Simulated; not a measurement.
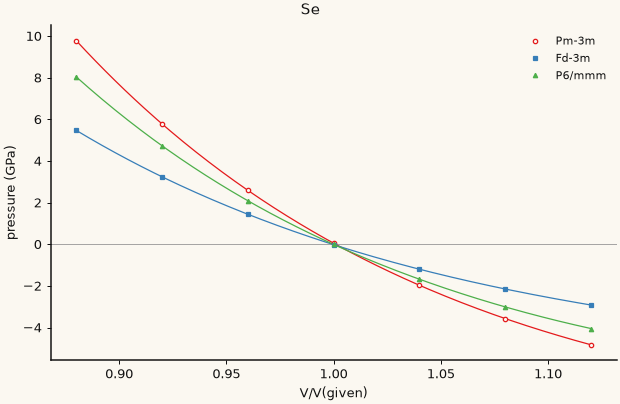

Plotted: pressure against V/V(given), with one curve for each structure, for Se.

Computed with an electronic-structure code: plane-wave DFT, scalar-relativistic PAW made under PBE with cores redone for the functional, no dispersion; the given relaxed cell is scaled uniformly, energy at zero smearing counts from the unscaled cell, pressure at the given Fermi-Dirac smearing is positive in compression. Level: BLYP, no spin polarisation.

- wave cutoff: 420 eV
- smearing width: 0.1 eV

Settings that differ: Pm-3m: k mesh 12×12×12; Fd-3m: k mesh 10×10×10; P6/mmm: k mesh 9×9×9; V(given) differs: Pm-3m 24.61 Å³/atom, Fd-3m 34.22 Å³/atom, P6/mmm 24.61 Å³/atom.

Question: Order the curves by fitted bulk modulus, smallest first.

Answer: Fd-3m 32.9, P6/mmm 47.5, Pm-3m 56.6 GPa.

Question: For Pm-3m: read off the course of the pressure.

Answer: It falls from 9.78 GPa at V/V(given) 0.88 to −4.83 GPa at 1.12, and changes sign near 1.00.

Question: For Fd-3m: how does the pressure vary with V/V(given)?

Answer: It falls from 5.47 GPa at V/V(given) 0.88 to −2.92 GPa at 1.12, and changes sign near 1.00.

Question: For P6/mmm: how does the pressure vary with V/V(given)?

Answer: It falls from 8.04 GPa at V/V(given) 0.88 to −4.05 GPa at 1.12, and changes sign near 1.00.

Run times: 21 timed runs behind this (BLYP equation of state) needed 0.47 to 5.2 s of wall time each (median 1.5 s), on 2 threads of Arm Neoverse V2 (where recorded). Some hosts were shared with other jobs. The program was a development build.
